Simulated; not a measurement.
## What a change does: single-point calculation on Cu

System: Cu (2 atoms in the cell).
Method of run A: DFT, LDA (PW92), plane waves (420 eV) with PAW, scalar-relativistic, no spin polarisation.

Text and figures count atoms from 1; the logs count them from 0 in places.

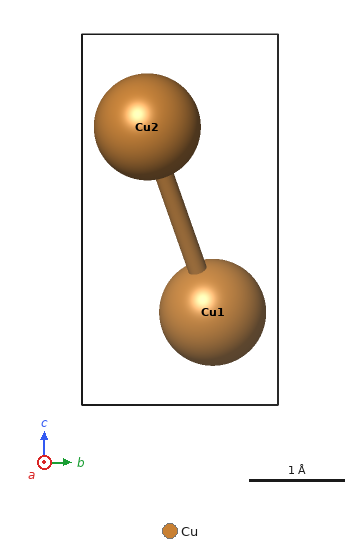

Figure 1. The structure as given in the input (ball-and-stick view of the cell of the calculation, along the a axis; atoms are numbered from 1 in the order of the input). Near neighbours in the crystal (not all of them lie inside the picture): Cu has 12 Cu at 2.38 to 2.39 Å.

## Input, run A
```yaml
crystal:
  lattice:
    - [2.3823929767, 0.0, 0.0]
    - [-1.1911964884, 2.0632128396, 0.0]
    - [0.0, 0.0, 3.9031356402]
  atoms:
    - { symbol: Cu, position: [0.3333333333, 0.6666666667, 0.25] }
    - { symbol: Cu, position: [0.6666666667, 0.3333333333, 0.75] }
hamiltonian:
  xc: lda
  pseudopotentials:
    kind: paw
    paw:
      Cu: "pseudopotentials/Cu.paw"
basis:
  ecutwfc: 420
  fft_grid_basis: typed
kpoints:
  mp_grid: { grid: [16, 16, 9], shift: [0, 0, 0] }
magnetization:
  spin_polarized: false
scf:
  occupations: { method: fermi_dirac, width: 0.1 }
  lower_state_search: "off"
output:
  stress: true
  write_density: true
  write_potential: true
  elf: true
  volumetric_format: npy
```

Hardware: 2 threads of an Arm (aarch64) CPU, shared host.

## Output, shortened to warnings, some set-up lines, iterations and results (run A)
```
Warning: [file] the record states the generating functional pbe (its physics header spells it `PBE`), which answers neither for hamiltonian.xc's functional nor for the lda family's — results may be inconsistent (PPs are generated against a specific XC)
Basis set: ecut = 420 eV, 373 PW (Γ)
Symmetry: 24 space group operations
k-points: 150 of 2304
Initial density: superposition of atomic densities (neutral atoms: chi_scale 0, normalization atom), corrected by the library's trained network
[...]
SCF iter   1: F=—  HF=-13111.210332 eV  |F-HF|=—  |Δ(HF+E_count)|=         —  Δρ=2.48e-2  dr2=5.11e-2  ethr=1.77e-3  ⟨swp⟩=5.5  Hψ=13295  notcnv=0
SCF iter   2: F=—  HF=-13111.197153 eV  |F-HF|=—  |Δ(HF+E_count)|=   1.32e-2  Δρ=4.70e-3  dr2=1.47e-3  ethr=1.35e-4  ⟨swp⟩=2.3  Hψ=6768  notcnv=0  defer=5
SCF iter   3: F=—  HF=-13111.196720 eV  |F-HF|=—  |Δ(HF+E_count)|=   4.33e-4  Δρ=1.90e-3  dr2=2.15e-4  ethr=3.86e-6  ⟨swp⟩=1.5  Hψ=3600  notcnv=0  defer=5
SCF iter   4: F=—  HF=-13111.196625 eV  |F-HF|=—  |Δ(HF+E_count)|=   9.48e-5  Δρ=1.23e-4  dr2=1.26e-6  ethr=5.66e-7  ⟨swp⟩=2.2  Hψ=5579  notcnv=0  defer=5
SCF iter   5: F=—  HF=-13111.196628 eV  |F-HF|=—  |Δ(HF+E_count)|=   3.61e-6  Δρ=8.60e-6  dr2=4.11e-9  ethr=3.30e-9  ⟨swp⟩=2.6  Hψ=6145  notcnv=0  defer=5
SCF iter   6: F=-13111.196628 eV  HF=-13111.196628 eV  |F-HF|=7.09e-11  |Δ(HF+E_count)|=   4.03e-9  Δρ=2.62e-7  dr2=3.83e-12  ethr=1.08e-11  ⟨swp⟩=6.3  Hψ=23101  notcnv=0
SCF 1 converged in 6 iterations: F = -13111.196628 eV  dr2 = 3.83e-12
SCF converged after 6 iterations
Free energy (F): -13111.196628 eV
Harris-Foulkes:  -13111.196628 eV  (|F-HF|=7.09e-11)
Internal energy: -13111.176463 eV  (E = F + TS)
E sigma→0 (E₀):  -13111.186545 eV
Entropy (-TS):   -0.020166 eV (-10.083 meV/atom)
Fermi energy:    21.307918 eV
--- Per-component energies (eV) ---
  E_band       = -563.326339
  E_kinetic    = 607.521377
  E_local      = -7325.615525  (includes V_loc(G=0)·N_el)
  E_nonlocal   = 786.045049
  E_hartree    = 3251.146996
  E_xc         = -182.533185
  E_vxc        = -236.806966  (∫ρ·V_xc dr)
  E_paw        = -3182.737351  (= ΣΔE_a)
  E_vpaw       = -896.764572  (= ΣTr[D̂ρ^β])
  E_aug_tail   = 0.000450  (compensation charges beyond the density's cutoff)
  E_ewald      = -7065.903595
  E_core_change = 0.899320  (= ΣΔE_core)
  E_smearing   = -0.020166  (= −TS)
  E_closure    = 0.000000  (closes the sum)
  Σ components = -13111.196628   (vs F -13111.196628, Δ=0.00e0)
--- Stress (GPa, compression-positive) ---
       32.962684       0.000000       0.000000
        0.000000      32.962684       0.000000
        0.000000       0.000000      32.679293
  P = ⅓ Tr σ = 32.8682 GPa (328.682 kbar)
```

For run B the input was changed thus:
```diff
-    - [2.3823929767, 0.0, 0.0]
-    - [-1.1911964884, 2.0632128396, 0.0]
-    - [0.0, 0.0, 3.9031356402]
+    - [2.4525032246, 0.0, 0.0]
+    - [-1.2262516123, 2.1239300954, 0.0]
+    - [0.0, 0.0, 4.0179990611]
```

Predict how the results change.

With the same functional and potentials, run B lies 107.1 meV per atom lower. The pressure goes from 32.87 to 8.45 GPa. The volume per atom goes from 9.59 to 10.46 Å³. The number of SCF iterations is the same. The plane waves at Γ go from 373 to 391.

## Output, shortened to warnings, some set-up lines, iterations and results (run B)
```
Warning: [file] the record states the generating functional pbe (its physics header spells it `PBE`), which answers neither for hamiltonian.xc's functional nor for the lda family's — results may be inconsistent (PPs are generated against a specific XC)
Basis set: ecut = 420 eV, 391 PW (Γ)
Symmetry: 24 space group operations
k-points: 150 of 2304
Initial density: superposition of atomic densities (neutral atoms: chi_scale 0, normalization atom), corrected by the library's trained network
[...]
SCF iter   1: F=—  HF=-13111.425682 eV  |F-HF|=—  |Δ(HF+E_count)|=         —  Δρ=2.47e-2  dr2=5.62e-2  ethr=1.77e-3  ⟨swp⟩=5.5  Hψ=12978  notcnv=0
SCF iter   2: F=—  HF=-13111.411333 eV  |F-HF|=—  |Δ(HF+E_count)|=   1.43e-2  Δρ=4.95e-3  dr2=1.87e-3  ethr=1.48e-4  ⟨swp⟩=2.1  Hψ=6397  notcnv=0  defer=4
SCF iter   3: F=—  HF=-13111.410947 eV  |F-HF|=—  |Δ(HF+E_count)|=   3.86e-4  Δρ=1.76e-3  dr2=2.08e-4  ethr=4.92e-6  ⟨swp⟩=1.1  Hψ=3461  notcnv=0  defer=4
SCF iter   4: F=—  HF=-13111.410866 eV  |F-HF|=—  |Δ(HF+E_count)|=   8.02e-5  Δρ=1.09e-4  dr2=1.04e-6  ethr=5.47e-7  ⟨swp⟩=2.0  Hψ=5144  notcnv=0  defer=4
SCF iter   5: F=—  HF=-13111.410869 eV  |F-HF|=—  |Δ(HF+E_count)|=   2.77e-6  Δρ=4.23e-6  dr2=1.12e-9  ethr=2.73e-9  ⟨swp⟩=1.9  Hψ=5242  notcnv=0  defer=4
SCF iter   6: F=-13111.410869 eV  HF=-13111.410869 eV  |F-HF|=3.64e-12  |Δ(HF+E_count)|=  5.71e-10  Δρ=5.74e-7  dr2=2.21e-11  ethr=2.95e-12  ⟨swp⟩=4.9  Hψ=19596  notcnv=0
SCF 1 converged in 6 iterations: F = -13111.410869 eV  dr2 = 2.21e-11
SCF converged after 6 iterations
Free energy (F): -13111.410869 eV
Harris-Foulkes:  -13111.410869 eV  (|F-HF|=3.64e-12)
Internal energy: -13111.390080 eV  (E = F + TS)
E sigma→0 (E₀):  -13111.400475 eV
Entropy (-TS):   -0.020789 eV (-10.395 meV/atom)
Fermi energy:    19.078034 eV
--- Per-component energies (eV) ---
  E_band       = -636.285586
  E_kinetic    = 604.438326
  E_local      = -7655.566318  (includes V_loc(G=0)·N_el)
  E_nonlocal   = 786.300923
  E_hartree    = 3381.003797
  E_xc         = -180.660547
  E_vxc        = -234.345058  (∫ρ·V_xc dr)
  E_paw        = -3183.896992  (= ΣΔE_a)
  E_vpaw       = -899.121070  (= ΣTr[D̂ρ^β])
  E_aug_tail   = 0.000469  (compensation charges beyond the density's cutoff)
  E_ewald      = -6863.909058
  E_core_change = 0.899320  (= ΣΔE_core)
  E_smearing   = -0.020789  (= −TS)
  E_closure    = 0.000000  (closes the sum)
  Σ components = -13111.410869   (vs F -13111.410869, Δ=0.00e0)
--- Stress (GPa, compression-positive) ---
        8.540562      -0.000000       0.000000
       -0.000000       8.540562      -0.000000
        0.000000      -0.000000       8.255683
  P = ⅓ Tr σ = 8.4456 GPa (84.456 kbar)
```

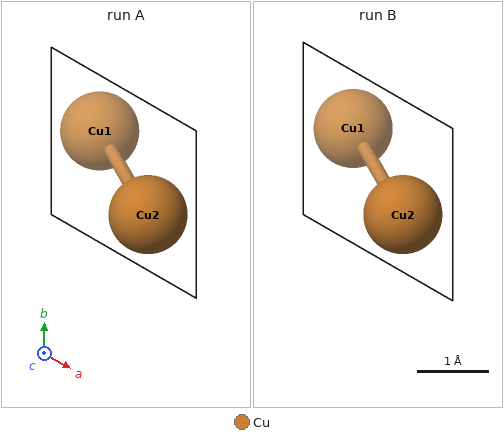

Figure 2. The two input geometries at one scale (ball-and-stick view of the cell of the calculation, along the c axis). No atom moves by more than 0.005 Å relative to the cell. The drawn cell changes as follows: a = b 2.382 → 2.453 Å (+2.9 %), c 3.903 → 4.018 Å (+2.9 %); the volume changes by +9.1 %. Among the contacts that change: Cu1–Cu2 2.388 → 2.458 Å, Cu1–Cu1 2.382 → 2.453 Å.

## The two runs side by side

```csv
quantity,run A,run B
outcome,converged,converged
free energy per atom (eV),−6555.5983,−6555.7054
"energy per atom, smearing taken to zero (eV)",−6555.5933,−6555.7002
pressure (GPa),32.87,8.45
volume per atom (Å³),9.59,10.46
SCF iterations,6,6
irreducible k-points,150,150
plane waves at Γ,373,391
wall time (shared host),2.3 s,2.3 s
```

For both runs: Warnings: the PAW datasets were made with another functional. For run A: The cell is under a pressure of 33 GPa at this level, so it is not at its equilibrium volume. For run B: The cell is under a pressure of 8.4 GPa at this level, so it is not at its equilibrium volume.
